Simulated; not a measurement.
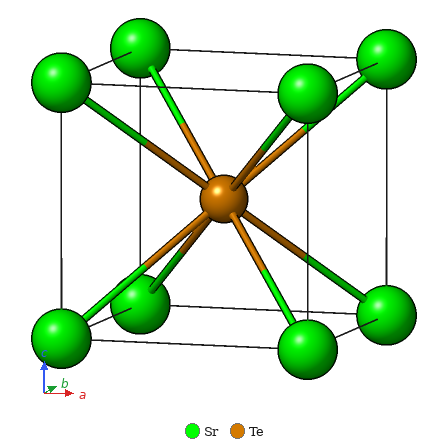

System: SrTe, space group Pm-3m (No. 221) (cell built by us, not taken from a database). The picture shows the conventional cell.

Starting cell:
```xyz
2
Lattice="4.0148 0.0000 0.0000 0.0000 4.0148 0.0000 0.0000 0.0000 4.0148" Properties=species:S:1:pos:R:3 pbc="T T T"
Sr    0.0000    0.0000    0.0000
Te    2.0074    2.0074    2.0074
```

One of the inputs:
```
crystal:
  lattice:
    - [4.0148179877, 0.0, 0.0]
    - [0.0, 4.0148179877, 0.0]
    - [0.0, 0.0, 4.0148179877]
  atoms:
    - { symbol: Sr, position: [0.0, 0.0, 0.0] }
    - { symbol: Te, position: [0.5, 0.5, 0.5] }
basis:
  ecutwfc: 420
  ecutrho_ratio: 4
kpoints:
  mp_grid: { grid: [8, 8, 8] }
  band_path:
    path:
      - [[0.0, 0.0, 0.0], [0.0, 0.5, 0.0], [0.5, 0.5, 0.0], [0.0, 0.0, 0.0], [0.5, 0.5, 0.5], [0.0, 0.5, 0.0]]
      - [[0.5, 0.5, 0.5], [0.5, 0.5, 0.0]]
    npoints: 14
hamiltonian:
  xc: pbesol
scf:
  occupations: { method: gaussian, width: 0.05 }
output:
  forces: true
  stress: true
  eigenvalues: true
  populations: true
  dos: { projected: true, de: 0.02, nscf_kmesh: { grid: [12, 12, 12] } }
  bader: false
```

Method: plane-wave density functional theory, PAW datasets, Gaussian smearing 0.05 eV: equation of state, the given cell scaled in volume with shape and atoms relaxed at each volume (as far as symmetry leaves them free); third-order Birch-Murnaghan fit. Level: PBEsol, no spin polarisation.

| setting | value |
| --- | --- |
| PAW set | soft_2 |
| wave cutoff | 420 eV |
| k mesh | 8×8×8 |

V(given) is 32.36 Å³/atom.

What does the calculation give for the energy above the given cell, pressure and gap on the k mesh against V/V(given)? The V/V(given) takes the values 0.96, 0.98, 1.00, 1.02, 1.04.

A third-order Birch–Murnaghan fit gives V0 = 32.36 Å³/atom, B0 = 39.4 GPa and B′ = 4.3. The energy above the given cell is 6.82 meV/atom at V/V(given) 0.96 and 5.95 meV/atom at 1.04; the lowest computed point is at V/V(given) 1.00 (0.00 meV/atom), and no other minimum shows among the points. The pressure falls from 1.753 GPa at V/V(given) 0.96 to −1.423 GPa at 1.04, and changes sign near 1.00. The gap on the k mesh stays open and runs from 0.229 eV at V/V(given) 0.96 to 0.377 eV at 1.04.

```csv
V/V(given),energy above the given cell (meV/atom),pressure (GPa),gap on the k mesh (eV)
0.96,6.82,1.753,0.229
0.98,1.64,0.829,0.269
1.00,0.00,-0.002,0.307
1.02,1.54,-0.750,0.343
1.04,5.95,-1.423,0.377
```

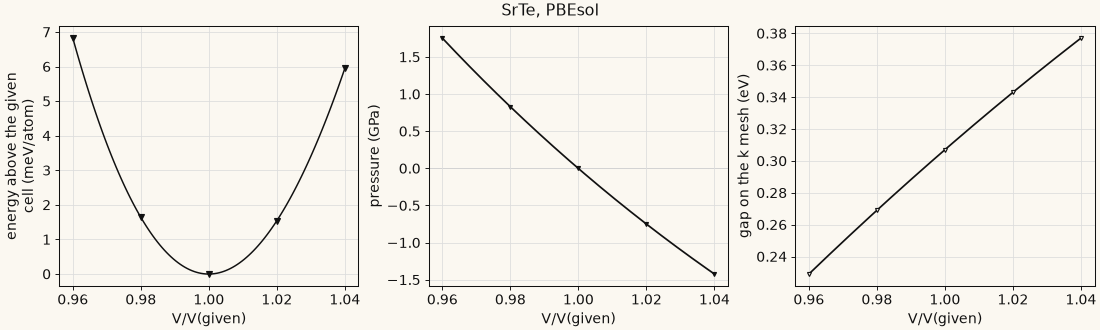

Run times: 5 of the runs behind this (PBEsol single point; inputs of 2 atoms) needed 1.6 to 4.9 s of wall time each (median 1.8 s), on 4 threads (processor not recorded). The program was a development build.
